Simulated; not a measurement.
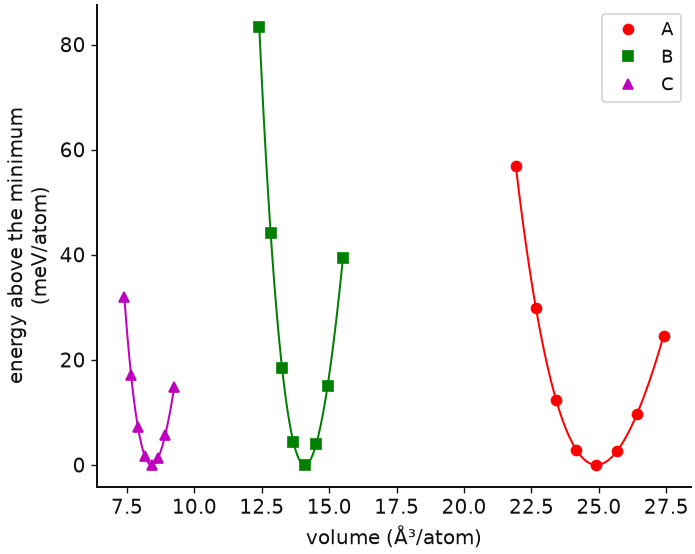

Plotted: energy above the minimum against volume, with one curve for each compound, for AgBr, CaO and LiF (all in space group Fm-3m (No. 225)). The labels are replaced by letters.

Method: third-order Birch-Murnaghan fit to density functional energies at scaled volumes of the given relaxed cell, shape and atoms relaxed at each volume (as far as symmetry leaves them free); energies count from the fitted minimum; plane waves with PAW datasets, Γ-centred k mesh. Level: PBE, no spin polarisation.

wave cutoff 420 eV; occupations Gaussian; smearing width 0.02 eV.

Which letter stands for which compound?

Answer. A: AgBr; B: CaO; C: LiF.

Run times: 24 of the runs behind this (inputs of 2 atoms) took 0.55 to 20 s of wall time each (median 0.61 s), on one thread of Arm Neoverse V2. The hosts were shared with other jobs. The program was a development build.
